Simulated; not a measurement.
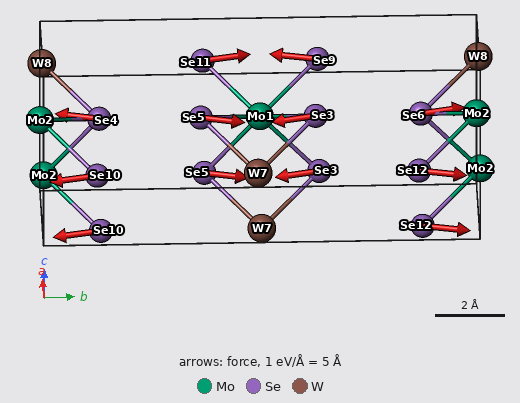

Starting geometry of a crystal of MoWSe4 (built on the 2H bulk host type) with the computed forces as red arrows. Style: ball-and-stick. Shown: the cell of the calculation, from a free direction.

All numbers below come from DFT, r2SCAN+rVV10, plane waves, PAW.

The input:
```yaml
crystal:
  lattice:
    - [3.2786482699, 0.0, 0.0]
    - [0.0, 12.7587274042, 0.0]
    - [0.0, 0.0, 5.6802883592]
  atoms:
    - { symbol: Mo, position: [0.5, 0.5, 0.5823783241] }
    - { symbol: Mo, position: [0.0, 0.0, 0.4176216759] }
    - { symbol: Se, position: [0.0, 0.6316256829, 0.4169831156] }
    - { symbol: Se, position: [0.5, 0.1316256829, 0.5830168844] }
    - { symbol: Se, position: [0.0, 0.3683743171, 0.4169831156] }
    - { symbol: Se, position: [0.5, 0.8683743171, 0.5830168844] }
    - { symbol: W, position: [0.0, 0.5, 0.0843674358] }
    - { symbol: W, position: [0.5, 0.0, 0.9156325642] }
    - { symbol: Se, position: [0.5, 0.6314877168, 0.9162446032] }
    - { symbol: Se, position: [0.0, 0.1314877168, 0.0837553968] }
    - { symbol: Se, position: [0.5, 0.3685122832, 0.9162446032] }
    - { symbol: Se, position: [0.0, 0.8685122832, 0.0837553968] }
kpoints:
  mp_grid: { grid: [8, 2, 4] }
hamiltonian:
  xc: r2scan
  dispersion: rvv10
scf:
  occupations: { method: fermi_dirac, width: 0.02 }
relax:
  f_tol: 0.005
  cell: {}
```

Is this structure relaxed? If not, where do the atoms go?

Answer. It isn't relaxed: the largest force vector, on Se atoms, is 0.29 eV/Å. The atoms end up moving mostly along the starting forces (cosine between the two patterns 1.00). Over 3 accepted moves (5 points after the start) the energy falls by 79.9 meV per cell of the calculation. Largest force component: 0.28 eV/Å at the start, 0.0025 eV/Å at the end. The pressure goes from 0.98 to 0.02 GPa. The line search rejected the trial step at point 1 of the run, counted from 0. The SCF was repeated once at an unchanged geometry on a basis and grid sized afresh for the cell, which shifted the energy by 2.0 meV per cell of the calculation at most. The largest moves relative to the cell, 0.066 Å, are those of Se9, Se10, Se11 and Se12. Se12 goes along +b. By element the largest moves are Se 0.066 Å, Mo 0.001 Å, W 0.001 Å. The drawn cell changes as follows: a 3.279 → 3.303 Å (+0.7 %), b 12.759 → 13.117 Å (+2.8 %), c 5.680 → 5.723 Å (+0.7 %); the volume changes by +4.3 %. The space group stays Pmmn (No. 59). Cost: 77 s on 1 × NVIDIA H100 80GB HBM3 with 2 threads of AMD EPYC 7R13 Processor (Zen 3) (shared host), peak memory 1.4 GiB.
